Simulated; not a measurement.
System: Te (space group P6/mmm).

How it was computed, with an electronic-structure code: plane-wave DFT, scalar-relativistic PAW made under PBE with cores redone for the functional, no dispersion; the given relaxed cell is scaled uniformly, energy at zero smearing counts from the unscaled cell, pressure at the given Fermi-Dirac smearing is positive in compression. All runs: no spin polarisation.

```
       setting   value
   wave cutoff  420 eV
smearing width  0.1 eV
```

Settings that differ: LDA: k mesh 8×8×11; BLYP: k mesh 7×7×11; revPBE: k mesh 8×8×11; V(given) differs: LDA 27.06 Å³/atom, BLYP 33.32 Å³/atom, revPBE 29.60 Å³/atom.

Describe the result: the energy change per atom against V/V(given), with one curve for each functional. The cases: LDA; BLYP; revPBE.

The fitted equilibrium volumes, smallest first, are LDA 26.98, revPBE 29.43, BLYP 32.93 Å³/atom. The fitted bulk moduli, smallest first, are BLYP 37.4, revPBE 49.3, LDA 66.4 GPa.

LDA:
```
V/V(given)  energy change per atom (meV)
      0.88                         97.83
      0.92                         38.92
      0.96                          8.25
      1.00                          0.00
      1.04                          9.54
      1.08                         33.21
      1.12                         68.08
```

BLYP:
```
V/V(given)  energy change per atom (meV)
      0.88                         57.15
      0.92                         20.44
      0.96                          2.73
      1.00                          0.00
      1.04                          9.07
      1.08                         27.41
      1.12                         52.97
```

revPBE:
```
V/V(given)  energy change per atom (meV)
      0.88                         76.05
      0.92                         29.34
      0.96                          5.63
      1.00                          0.00
      1.04                          8.61
      1.08                         28.45
      1.12                         57.11
```

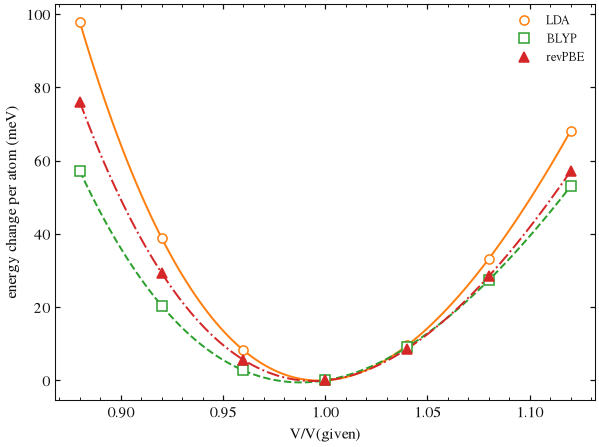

Run times: 21 timed runs behind this (inputs of 3 atoms) took 2.7 to 6 s of wall time each (median 3.8 s), on 2 threads of Intel Xeon Platinum 8375C (Ice Lake) or Intel Xeon Platinum 8488C (Sapphire Rapids), where recorded. Of these: BLYP equation of state (7 runs), 2.7 to 4.5 s each; revPBE equation of state (7 runs), 3.8 to 5.7 s each. This isn't a like-for-like benchmark. Some hosts were shared, and the program was a development build.
